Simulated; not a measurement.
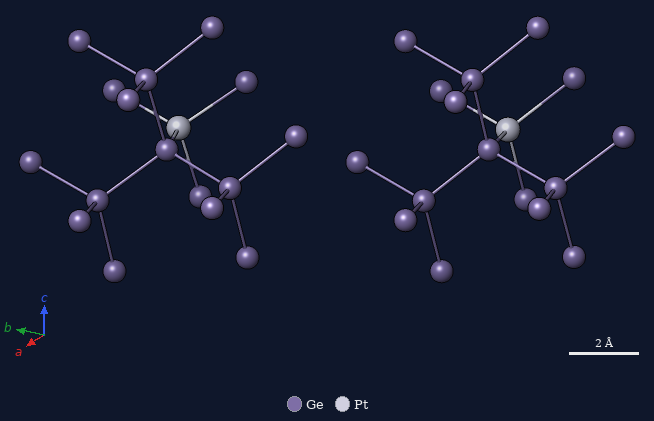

Two geometries of a defect cell of composition Ge$_{63}$Pt, drawn at one scale. One is the start of a relaxation, the other its converged end. A ball-and-stick model of the atoms within 4.2 Å of the atom that moves most (axes of the cell of the calculation (origin shifted)), seen from a free direction.

Theory: DFT, PBEsol, PAW, plane waves. Settings: plane-wave cutoff 420 eV; k-point mesh 1 × 1 × 1; mesh shifted by (0.25, 0.25, 0.25); no spin polarisation; atoms relaxed in a fixed cell; force threshold 0.03 eV/Å; at most 80 steps.

**Which of the two is the end point?**

The left one is the relaxed one. After 3 geometry steps the energy has fallen by 0.669 eV per cell of the calculation. Largest force component: 1.3 eV/Å at the start, 0.018 eV/Å at the end. The largest move is that of a Ge atom, 0.17 Å roughly along −b. By element the largest moves are Ge 0.17 Å, Pt 0.09 Å. The cell stays as it was. Some distances before and after: Ge–Ge 2.418 → 2.507 Å, Ge–Pt 2.477 → 2.391 Å, Ge–Pt 2.454 → 2.377 Å, Ge–Pt 2.442 → 2.389 Å. Bond angles that change, for instance: Ge–Ge–Pt 108.6° → 116.7°, Ge–Pt–Ge 107.8° → 113.3°, Ge–Pt–Ge 109.8° → 104.9°.

Cost: the PBEsol relaxation behind this (64 atoms in its input) took 7 s on one NVIDIA GB300 GPU, with 8 threads of Arm Neoverse V2. Launch command: `dft run in.yaml --threads 8 --pin off --max-ram 118750MiB --runs-dir r --events-out ev --progress --plain --backend cuda --devices 0,`. The host was shared, so the time is rough. The program was a development build.
